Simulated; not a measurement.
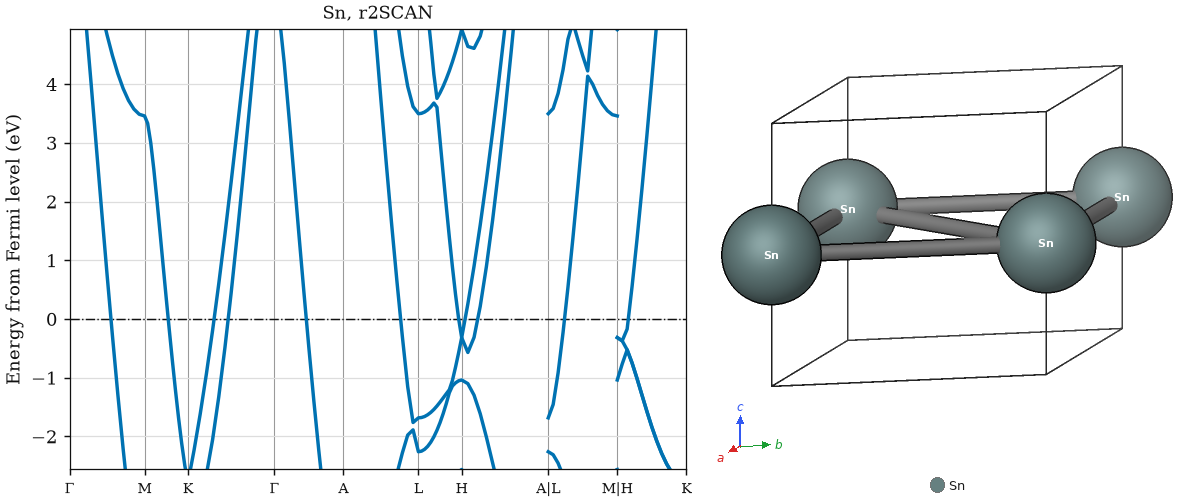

Write a caption that states what the plot shows.

Band structure of Sn, space group P6/mmm, 1 atom in the cell, beside the structure. Computed with an electronic-structure code: DFT r2SCAN, scalar-relativistic, plane waves, PAW, no spin polarisation, 18×18×18 k mesh, 500 eV cutoff, Gaussian smearing of 0.1 eV. Energies are counted from the Fermi level.

A metal: 3 bands cross the Fermi level along this path. Bands cross the Fermi level on every line of the path.

The structure is an invented one, so it need not be a known or stable phase.

Cost: the r2SCAN single point behind this took 36 s on one thread of Intel Xeon Platinum 8375C (Ice Lake), with a peak memory of 0.52 GiB. The host was shared, so the time is rough. The program was a development build.
